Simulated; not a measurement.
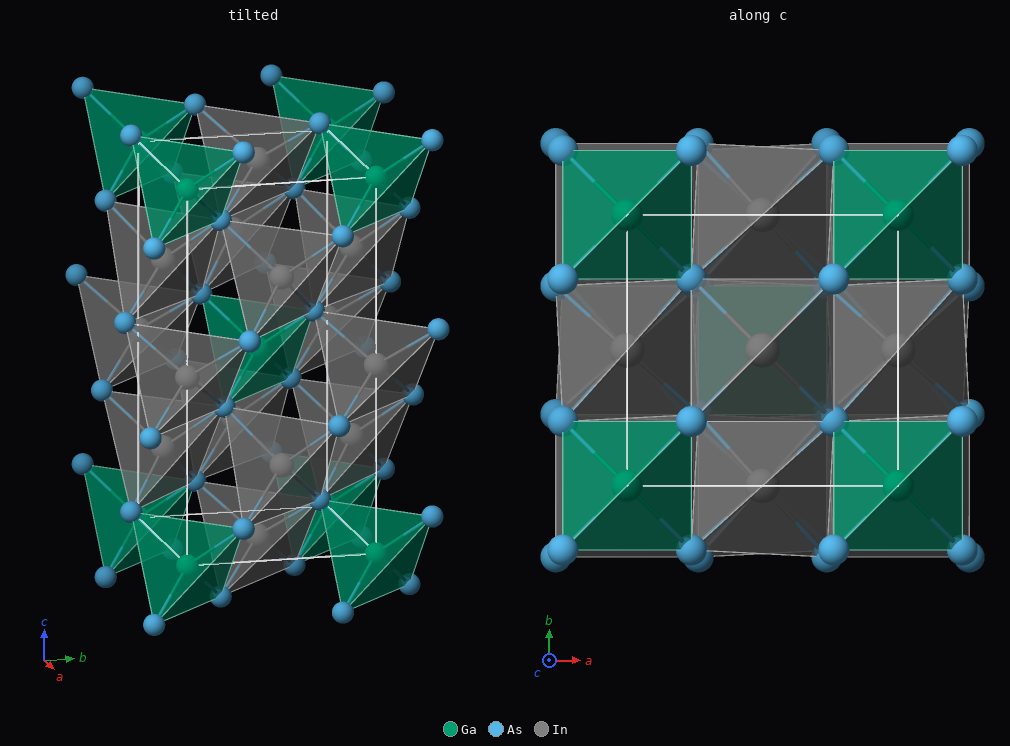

The image is a polyhedral drawing of a crystal, viewed slightly off an axis and along the c axis. The parallelepiped is the conventional unit cell. Some atoms of the next cells are drawn as well.

In$_{3}$GaAs$_{4}$, space group I-42m (No. 121), a = 6.00 Å, b = 6.00 Å, c = 11.98 Å, α = 90.00°, β = 90.00°, γ = 90.00°.

Run with difference of finished runs, DFT, r2SCAN, plane waves, PAW and these settings: a kinetic-energy cutoff of 500 eV.

> What does the calculation say: metal or gapped?

A semiconductor at this level, with a gap of 0.23 eV.

The cell started as a structure type filled with these elements by a generator (whether the compound takes this form wasn't checked). Earlier steps of the study may have refined or changed the cell and positions. It went into a calculation with the program.
